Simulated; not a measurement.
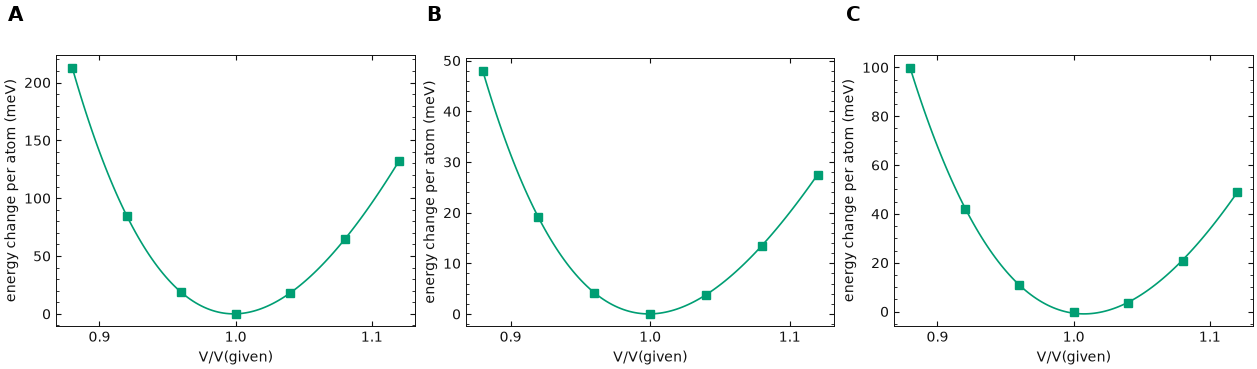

Each panel shows the energy change per atom against V/V(given) for one of these solids: Cd, P6_3/mmc (No. 194), 23.9 Å³/atom; P, Pm-3m (No. 221), 14.8 Å³/atom; Pt, P6_3/mmc (No. 194), 16.0 Å³/atom.

Computed with an electronic-structure code: plane-wave DFT, scalar-relativistic PAW made under PBE with cores redone for the functional, no dispersion; the given relaxed cell is scaled uniformly, energy at zero smearing counts from the unscaled cell, pressure at the given Fermi-Dirac smearing is positive in compression. Level: revPBE, no spin polarisation.

**Which panel belongs to which solid?**

A is Pt (energy change per atom from 0 meV to 213 meV, V0 15.94 Å³/atom, B0 231 GPa); B is Cd (energy change per atom from 0.00 meV to 48.05 meV, V0 23.87 Å³/atom, B0 33.3 GPa); C is P (energy change per atom from 0.00 meV to 99.89 meV, V0 14.87 Å³/atom, B0 105 GPa).

Cost: 21 timed runs behind this (revPBE equation of state) needed 0.54 to 9.8 s of wall time each (median 1.1 s), on 2 threads of Arm Neoverse V1 (where recorded). Some hosts were shared, and the program was a development build.
